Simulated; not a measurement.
# What a change does: band-structure calculation on NaH

System: NaH (2 atoms in the cell).
Method of run 1: DFT, PBE, plane waves, PAW, no spin polarisation.

The structure was built on a prototype by a generator. The geometry comes from this level: r2SCAN (a point of a series of strains). Text and figures count atoms from 1; the logs count them from 0 in places.

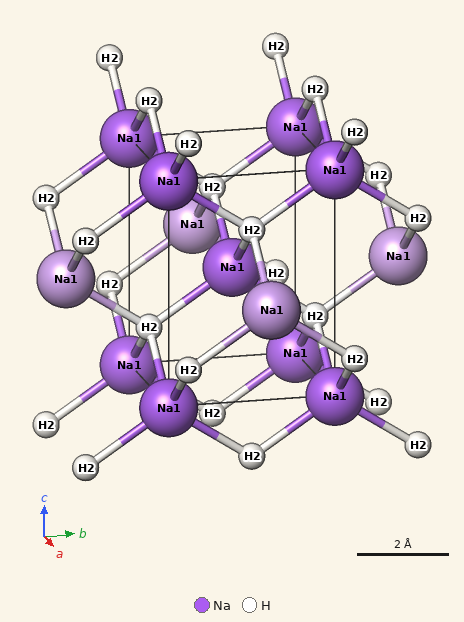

Figure 1. The input geometry (ball-and-stick view of the cell 2 times as large as that of the calculation, set on its symmetry axes, seen slightly off an axis; neighbours outside the cell are drawn fainter; atoms are numbered from 1 in the order of the input). Near neighbours in the crystal (not all of them lie inside the picture): Na has 4 H at 2.24 to 2.26 Å; H has 4 Na at 2.24 to 2.26 Å.

### Input file, run 1
```yaml
crystal:
  lattice:
    - [0.0747913266, 2.5969210614, 2.5969210614]
    - [2.5969210614, 0.0747913266, 2.5969210614]
    - [2.671712388, 2.671712388, 0.0]
  atoms:
    - { symbol: Na, position: [0.0055743944, 0.0055743944, -0.0055743944] }
    - { symbol: H, position: [0.2444256056, 0.2444256056, 0.2555743944] }
kpoints:
  mp_grid: { grid: [8, 8, 8] }
  band_path:
    path:
      - [0.0, 0.0, 0.0]
      - [-0.5, -0.5, 0.0]
      - [-0.375, -0.375, 0.25]
      - [-0.375, 0.0, 0.375]
      - [0.0, 0.0, 0.5]
      - [-0.5, -0.25, 0.25]
    npoints: 1
hamiltonian:
  xc: pbe
scf:
  occupations: { method: fermi_dirac, width: 0.02 }
  n_extra_bands: 4
output:
  forces: true
  stress: true
  eigenvalues: true
```

Hardware: 4 threads of an Arm (aarch64) CPU, shared host.

### Output, shortened to warnings, some set-up lines, iterations and results (run 1)
```
Basis set: ecut = 420 eV, 683 PW (Γ), exchange–correlation on 50×50×54 points (8 copies of the dense FFT grid, shifted against one another)
Symmetry: 4 space group operations
k-points: 95 of 512 (time reversal used)
Initial density: superposition of atomic densities (neutral atoms: chi_scale 0, normalization atom), corrected by the library's trained network
[...]
SCF iter   1: F=—  HF=-1502.578310 eV  |F-HF|=—  |Δ(HF+E_count)|=         —  Δρ=4.58e-4  dr2=4.06e-5  ethr=1.77e-3  ⟨swp⟩=6.0  Hψ=5698  notcnv=0
SCF iter   2: F=—  HF=-1502.578210 eV  |F-HF|=—  |Δ(HF+E_count)|=   1.00e-4  Δρ=2.56e-4  dr2=1.50e-5  ethr=4.06e-7  ⟨swp⟩=2.7  Hψ=2522  notcnv=0
SCF iter   3: F=—  HF=-1502.578255 eV  |F-HF|=—  |Δ(HF+E_count)|=   4.54e-5  Δρ=9.55e-5  dr2=1.53e-6  ethr=1.50e-7  ⟨swp⟩=2.2  Hψ=1231  notcnv=0
SCF iter   4: F=-1502.578270 eV  HF=-1502.578270 eV  |F-HF|=4.47e-7  |Δ(HF+E_count)|=   1.46e-5  Δρ=2.57e-5  dr2=8.51e-8  ethr=1.53e-8  ⟨swp⟩=2.7  Hψ=1148  notcnv=0
SCF iter   5: F=-1502.578270 eV  HF=-1502.578270 eV  |F-HF|=5.60e-9  |Δ(HF+E_count)|=   5.28e-7  Δρ=2.64e-6  dr2=1.32e-9  ethr=8.51e-10  ⟨swp⟩=2.0  Hψ=1313  notcnv=0
SCF iter   6: F=-1502.578270 eV  HF=-1502.578270 eV  |F-HF|=1.90e-10  |Δ(HF+E_count)|=   6.74e-9  Δρ=2.61e-7  dr2=2.17e-11  ethr=1.32e-11  ⟨swp⟩=1.8  Hψ=2565  notcnv=0
SCF 1 converged in 6 iterations: F = -1502.578270 eV  dr2 = 2.17e-11
NSCF: frozen V_eff on 6 k-points
SCF converged after 6 iterations
Free energy (F): -1502.578270 eV
Harris-Foulkes:  -1502.578270 eV  (|F-HF|=1.90e-10)
Internal energy: -1502.578270 eV  (E = F + TS)
E sigma→0 (E₀):  -1502.578270 eV
Fermi energy:    1.432529 eV
--- Per-component energies (eV) ---
  E_band       = -237.243447
  E_kinetic    = 134.071223
  E_local      = -1414.942589  (includes V_loc(G=0)·N_el)
  E_nonlocal   = 116.599978
  E_hartree    = 514.540015
  E_xc         = -48.044886
  E_vxc        = -61.770825  (∫ρ·V_xc dr)
  E_paw        = -263.567304  (= ΣΔE_a)
  E_vpaw       = -40.280095  (= ΣTr[D̂ρ^β])
  E_aug_tail   = -0.001194  (compensation charges beyond the density's cutoff)
  E_ewald      = -541.233515
  E_smearing   = -0.000000  (= −TS)
  E_closure    = -0.000000  (closes the sum)
  Σ components = -1502.578270   (vs F -1502.578270, Δ=0.00e0)
--- Forces (eV/Å), atoms counted from 1 ---
  atom   1  Na     0.00000000    -0.00000000    -0.00060200
  atom   2  H      0.00000000     0.00000000     0.00060166
  max |Σ_I F_I| component: 3.34e-7 eV/Å
--- Stress (GPa, compression-positive) ---
        0.267984      -0.777551       0.000000
       -0.777551       0.267984       0.000000
        0.000000       0.000000       0.192505
  P = ⅓ Tr σ = 0.2428 GPa (2.428 kbar)
```

The input of run 2 differs as follows (lines with − go, lines with + come):
```diff
-  xc: pbe
+  xc: r2scan
-  occupations: { method: fermi_dirac, width: 0.02 }
+  occupations: { method: fixed }
```

What does this change do to the results?

The total energies belong to different methods, so their difference says nothing on which is more stable or more accurate. The gap on the mesh goes from 3.47 to 3.90 eV. The pressure goes from 0.24 to −0.01 GPa. The functional changes from PBE to r2SCAN. The number of SCF iterations is the same. The default cutoff goes from 420 to 500 eV with the change. The plane waves at Γ go from 683 to 889.

### Output, shortened to warnings, some set-up lines, iterations and results (run 2)
```
Basis set: ecut = 500 eV, 889 PW (Γ), exchange–correlation on 108×108×120 points (64 copies of the dense FFT grid, shifted against one another)
Symmetry: 4 space group operations
k-points: 95 of 512 (time reversal used)
Initial density: superposition of atomic densities (neutral atoms: chi_scale 0, normalization atom), corrected by the library's trained network
[...]
SCF iter   1: F=—  HF=-1505.001708 eV  |F-HF|=—  |Δ(HF+E_count)|=         —  Δρ=7.42e-3  dr2=9.56e-3  dr2_τ=8.96e-4  ethr=1.77e-3  ⟨swp⟩=4.0  Hψ=4673  notcnv=0  defer=171
SCF iter   2: F=—  HF=-1504.993193 eV  |F-HF|=—  |Δ(HF+E_count)|=   8.51e-3  Δρ=1.57e-3  dr2=6.68e-4  dr2_τ=2.00e-4  ethr=9.56e-5  ⟨swp⟩=2.2  Hψ=2310  notcnv=0  defer=178
SCF iter   3: F=—  HF=-1504.993446 eV  |F-HF|=—  |Δ(HF+E_count)|=   2.53e-4  Δρ=4.07e-4  dr2=2.35e-5  dr2_τ=5.56e-6  ethr=6.68e-6  ⟨swp⟩=3.0  Hψ=1520  notcnv=0  defer=190
SCF iter   4: F=—  HF=-1504.993488 eV  |F-HF|=—  |Δ(HF+E_count)|=   4.20e-5  Δρ=1.24e-4  dr2=1.60e-6  dr2_τ=5.41e-7  ethr=2.35e-7  ⟨swp⟩=3.0  Hψ=1490  notcnv=0  defer=180
SCF iter   5: F=-1504.993491 eV  HF=-1504.993491 eV  |F-HF|=2.87e-9  |Δ(HF+E_count)|=   3.81e-6  Δρ=5.41e-6  dr2=6.38e-9  dr2_τ=2.60e-10  ethr=1.60e-8  ⟨swp⟩=2.0  Hψ=1330  …
SCF iter   6: F=-1504.993491 eV  HF=-1504.993491 eV  |F-HF|=1.33e-10  |Δ(HF+E_count)|=   1.37e-9  Δρ=5.23e-7  dr2=6.96e-11  dr2_τ=4.45e-12  ethr=6.38e-11  ⟨swp⟩=3.9  Hψ=4302  …
SCF 1 converged in 6 iterations: F = -1504.993491 eV  dr2 = 6.96e-11
NSCF: frozen V_eff on 6 k-points
SCF converged after 6 iterations
Free energy (F): -1504.993491 eV
Harris-Foulkes:  -1504.993491 eV  (|F-HF|=1.33e-10)
Internal energy: -1504.993491 eV  (E = F + TS)
E sigma→0 (E₀):  -1504.993491 eV
Fermi energy:    -0.626643 eV
--- Per-component energies (eV) ---
  E_band       = -248.854827
  E_kinetic    = 134.213433
  E_local      = -1417.988021  (includes V_loc(G=0)·N_el)
  E_nonlocal   = 117.417004
  E_hartree    = 516.551858
  E_xc         = -45.748381
  E_vxc        = -67.571352  (∫ρ·V_xc dr)
  E_paw        = -268.179208  (= ΣΔE_a)
  E_vpaw       = -53.402446  (= ΣTr[D̂ρ^β])
  E_aug_tail   = -0.000394  (compensation charges beyond the density's cutoff)
  E_vtau       = 5.373180  (kinetic-family band-sum trace: ∫τ·v_τ [+ j·A + Jᵃ·Aᵃ] dr)
  E_ewald      = -541.233515
  E_core_change = -0.026267  (= ΣΔE_core)
  E_smearing   = -0.000000  (= −TS)
  E_closure    = 0.000000  (closes the sum)
  Σ components = -1504.993491   (vs F -1504.993491, Δ=0.00e0)
--- Forces (eV/Å), atoms counted from 1 ---
  atom   1  Na     0.00000000    -0.00000000     0.00035344
  atom   2  H     -0.00000000     0.00000000    -0.00031429
  max |Σ_I F_I| component: 3.92e-5 eV/Å
--- Stress (GPa, compression-positive) ---
        0.017640      -0.795758       0.000000
       -0.795758       0.017640       0.000000
        0.000000       0.000000      -0.063555
  P = ⅓ Tr σ = -0.0094 GPa (-0.094 kbar)
```

### The two runs side by side

| quantity | run 1 | run 2 |
| --- | --- | --- |
| outcome | converged | converged |
| free energy per atom (eV) | −751.2891 | −752.4967 |
| gap on the mesh (eV) | 3.47 | 3.90 |
| pressure (GPa) | 0.24 | −0.01 |
| largest force (eV/Å) | 0.001 | 0.000 |
| SCF iterations | 6 | 6 |
| irreducible k-points | 95 | 95 |
| plane waves at Γ | 683 | 889 |
| wall time (shared host) | 0.87 s | 2.2 s |
